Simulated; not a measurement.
A series of calculations on Si₂₃O₄₇H

## 1. Relaxation

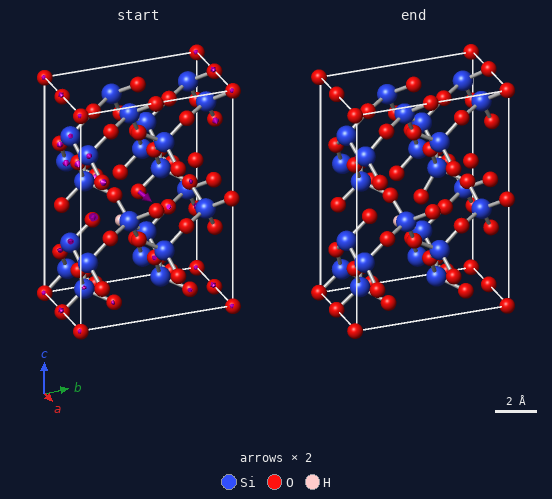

The structure of a defect cell of composition Si23O47H before (left) and after (right) a relaxation, at one scale. The purple arrows give the displacements, magnified 2 times.

Style: ball-and-stick. Shown: the cell of the calculation, reduced to other axes (origin shifted), slightly off an axis. Lengths and directions refer to the drawn axes.

These are results of DFT, PBEsol, PAW, plane waves, not measurements. (plane-wave cutoff 420 eV; k-point mesh 1 × 1 × 1; mesh shifted by (0.25, 0.25, 0.25); collinear spin; atoms relaxed in a fixed cell; force threshold 0.03 eV/Å; at most 80 steps)

Q: Summarise the run.

A: An O atom moves most: 0.42 Å roughly along [2 3 −2]. By element the largest moves are O 0.42 Å, Si 0.18 Å, H 0.14 Å. The cell doesn't change. Some distances before and after: H–Si 1.650 → 1.473 Å, O–Si 1.580 → 1.673 Å, O–Si 1.562 → 1.623 Å, O–Si 1.684 → 1.623 Å. Bond angles that change, for instance: O–Si–O 108.8° → 95.7°, Si–O–Si 139.9° → 148.1°, O–Si–O 107.9° → 115.5°. The energy falls by 1.730 eV per cell of the calculation in 8 geometry steps. Largest force component: 2.8 eV/Å at the start, 0.026 eV/Å at the end. The program noted that the starting moments weren't kept.

## 2. Relaxation

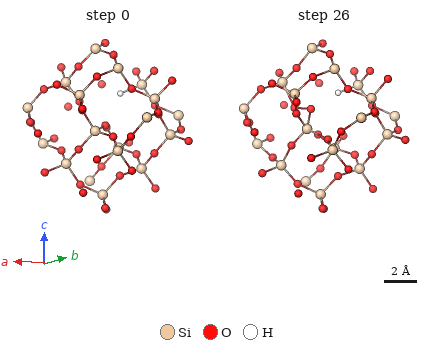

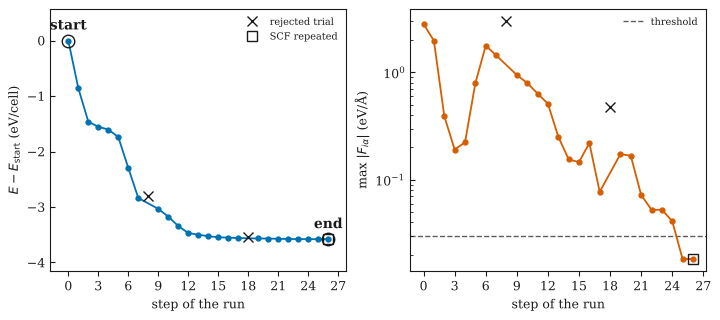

First and last geometry of a relaxation of a defect cell of composition Si$_{23}$O$_{47}$H (cell charge +1), with the history of the run. A ball-and-stick model of the atoms within 5.8 Å of the atom that moves most (axes of the cell of the calculation (origin shifted)), seen from a free direction.

Method: DFT, PBEsol, PAW, plane waves. Settings: plane-wave cutoff 420 eV; k-point mesh 1 × 1 × 1; mesh shifted by (0.25, 0.25, 0.25); collinear spin; atoms relaxed in a fixed cell; force threshold 0.03 eV/Å; at most 80 steps.

### Did the run converge, and what did it change?

It converged. The energy falls by 3.580 eV per cell of the calculation in 23 accepted moves (26 points after the start). Largest force component: 2.8 eV/Å at the start, 0.018 eV/Å at the end. The line search rejected the trial steps at points 8, 18 of the run, counted from 0. 1 step only repeated the SCF at the same geometry. The atom that moves furthest is an O atom (1.26 Å along [3 1 3]). Largest moves by element: O 1.26 Å, Si 0.32 Å, H 0.21 Å. The lattice vectors keep their values. Near-neighbour distances that change, for instance: O–O 2.683 → 1.352 Å, O–Si 1.580 → 1.827 Å, O–Si 1.642 → 1.817 Å, H–Si 1.650 → 1.484 Å. New near contacts form: O–O (2.68 → 1.35 Å). Bond angles that change, for instance: Si–O–Si 143.1° → 164.8°, O–Si–O 112.0° → 93.7°, Si–O–Si 141.3° → 156.5°. The program noted that the starting moments weren't kept.

```json
{"step": "0", "E − E(0), meV/atom": "0.00", "largest force component, eV/Å": "2.8300", "note": ""}
{"step": "1", "E − E(0), meV/atom": "-12.07", "largest force component, eV/Å": "1.9710", "note": ""}
{"step": "2", "E − E(0), meV/atom": "-20.59", "largest force component, eV/Å": "0.3918", "note": ""}
{"step": "3", "E − E(0), meV/atom": "-21.90", "largest force component, eV/Å": "0.1911", "note": ""}
{"step": "4", "E − E(0), meV/atom": "-22.58", "largest force component, eV/Å": "0.2232", "note": ""}
{"step": "5", "E − E(0), meV/atom": "-24.49", "largest force component, eV/Å": "0.7937", "note": ""}
{"step": "6", "E − E(0), meV/atom": "-32.33", "largest force component, eV/Å": "1.7780", "note": ""}
{"step": "7", "E − E(0), meV/atom": "-39.95", "largest force component, eV/Å": "1.4470", "note": ""}
{"step": "8", "E − E(0), meV/atom": "-39.56", "largest force component, eV/Å": "3.0380", "note": "rejected"}
{"step": "9", "E − E(0), meV/atom": "-42.73", "largest force component, eV/Å": "0.9466", "note": ""}
{"step": "10", "E − E(0), meV/atom": "-44.70", "largest force component, eV/Å": "0.7976", "note": ""}
{"step": "11", "E − E(0), meV/atom": "-47.09", "largest force component, eV/Å": "0.6361", "note": ""}
{"step": "12", "E − E(0), meV/atom": "-48.85", "largest force component, eV/Å": "0.5108", "note": ""}
{"step": "13", "E − E(0), meV/atom": "-49.27", "largest force component, eV/Å": "0.2522", "note": ""}
{"step": "14", "E − E(0), meV/atom": "-49.68", "largest force component, eV/Å": "0.1549", "note": ""}
{"step": "15", "E − E(0), meV/atom": "-49.92", "largest force component, eV/Å": "0.1458", "note": ""}
{"step": "16", "E − E(0), meV/atom": "-50.04", "largest force component, eV/Å": "0.2199", "note": ""}
{"step": "17", "E − E(0), meV/atom": "-50.12", "largest force component, eV/Å": "0.0771", "note": ""}
{"step": "18", "E − E(0), meV/atom": "-49.97", "largest force component, eV/Å": "0.4724", "note": "rejected"}
{"step": "19", "E − E(0), meV/atom": "-50.24", "largest force component, eV/Å": "0.1735", "note": ""}
{"step": "20", "E − E(0), meV/atom": "-50.25", "largest force component, eV/Å": "0.1670", "note": ""}
{"step": "21", "E − E(0), meV/atom": "-50.34", "largest force component, eV/Å": "0.0722", "note": ""}
{"step": "22", "E − E(0), meV/atom": "-50.36", "largest force component, eV/Å": "0.0524", "note": ""}
{"step": "23", "E − E(0), meV/atom": "-50.40", "largest force component, eV/Å": "0.0524", "note": ""}
{"step": "24", "E − E(0), meV/atom": "-50.41", "largest force component, eV/Å": "0.0411", "note": ""}
{"step": "25", "E − E(0), meV/atom": "-50.42", "largest force component, eV/Å": "0.0182", "note": ""}
{"step": "26", "E − E(0), meV/atom": "-50.42", "largest force component, eV/Å": "0.0182", "note": "same geometry, SCF repeated"}
```

Limits of the set-up: the cell is charged, on a uniform background, and energies carry no finite-size correction.

## 3. Defect

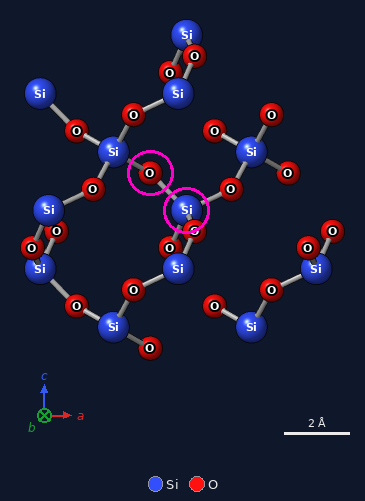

Perfect SiO2. A ball-and-stick model of the atoms within 5.4 Å of one point, in a slice 5.0 Å thick across the line of sight, seen along the b axis.

Method: DFT, PBEsol, PAW, plane waves. (plane-wave cutoff 420 eV; k-point mesh 1 × 1 × 1; mesh shifted by (0.25, 0.25, 0.25); collinear spin) Fermi-Dirac smearing of 0.01 eV. The axes drawn are those of the host's conventional cell.

An oxygen atom is replaced by hydrogen and a silicon atom is taken out (a vacancy), the two sites 1.6 Å apart at the ringed places, in charge state 0. The supercell has 72 sites, and the atoms are relaxed at the host's cell.

Q: Predict the relaxed surroundings of the defect.

A: In the host the O atom has 2 Si at 1.62 Å; the H atom ends with 1 Si at 1.47 Å. Around the empty Si site the host had 4 O at 1.62 Å; after relaxation the nearest atoms are 2 O at 1.38 to 1.39 Å. Of the host's atoms, an oxygen atom moves furthest from its site, by 0.45 Å. The H atom itself moves about 0.16 Å from where it was put, the exact value depending on how a shift of the host is counted. The cell's net moment is 1.00 μB.

The relaxed defect, seen from the same direction:

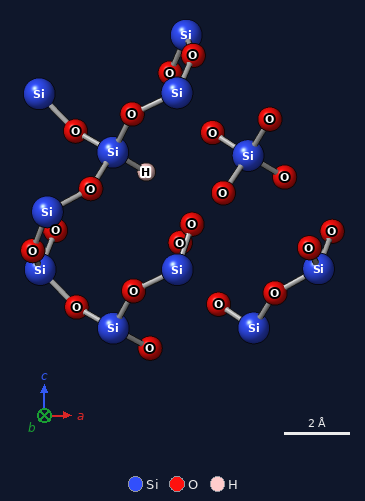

Time and hardware: of two timed runs behind this (PBEsol relaxation; inputs of 71 atoms), the shorter took 18 s of wall time and the longer 46 s, on one NVIDIA GB300 GPU, with 8 threads of Arm Neoverse V2. Launch command: `dft run in.yaml --threads 8 --pin off --max-ram 118750MiB --runs-dir r --events-out ev --progress --plain --backend cuda --devices 0,`. The machines were shared with other jobs. The program was a development build.
